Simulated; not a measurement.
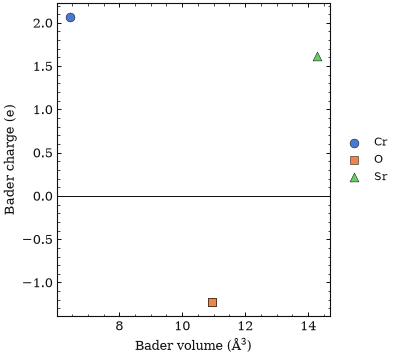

Bader charges of the atoms (positive: electrons lost), against the volumes of their basins.

The input:

```
crystal:
  lattice:
    - [3.76839874, 0.0, 0.0]
    - [0.0, 3.76839874, 0.0]
    - [0.0, 0.0, 3.76839874]
  atoms:
    - { symbol: Cr, position: [0.0, 0.0, 0.0], spin: 2.0 }
    - { symbol: O, position: [0.5, 0.0, 0.0] }
    - { symbol: O, position: [0.0, 0.5, 0.0] }
    - { symbol: O, position: [0.0, 0.0, 0.5] }
    - { symbol: Sr, position: [0.5, 0.5, 0.5] }
kpoints:
  mp_grid: { grid: [6, 6, 6], shift: [0, 0, 0] }
  band_path:
    path:
      - [0.0, 0.0, 0.0]
      - [0.0, 0.5, 0.0]
      - [0.5, 0.5, 0.0]
      - [0.0, 0.0, 0.0]
      - [0.5, 0.5, 0.5]
      - [0.0, 0.5, 0.0]
      - [0.5, 0.5, 0.5]
      - [0.5, 0.5, 0.0]
    npoints: 8
magnetization:
  spin_polarized: true
scf:
  occupations: { method: fermi_dirac }
  lower_state_search: "off"
  max_iter: 200
hamiltonian:
  pseudopotentials: { kind: paw }
  xc: r2scan
basis:
  ecutwfc: 500
  fft_grid_basis: typed
output:
  forces: true
  stress: true
  eigenvalues: true
  bader: true
  populations: true
  elf: true
  write_potential: true
  volumetric_format: npy
  dos:
    e_range: [-12, 8]
    de: 0.05
    projected: { site_lists: { Cr: [Cr], O: [O], Sr: [Sr] } }
  write_density: true
checkpoint:
  read: saved_state
```

Launched with:
```bash
dft run input.yaml --threads 1 --pin off --max-ram 2560MiB --backend cpu --events-out ev --progress --plain --runs-dir out
```

What are the charges by element?

The Bader charges are Cr +2.06 e, Sr +1.62 e and O −1.23 e. Summed over the cell, Cr gives up most (2.1 e) and O takes most (3.7 e).

Which atoms take the most room?

Sr has the largest basins, 14.3 Å³ on average, and Cr the smallest, 6.4 Å³.

The structure was built from a prototype or by substitution, so it need not be a known phase. The cell is at 8 GPa in this functional.

Cost: the run behind this (5 atoms in its input) took 29 s of wall time on one thread (processor not recorded). The program was a development build.
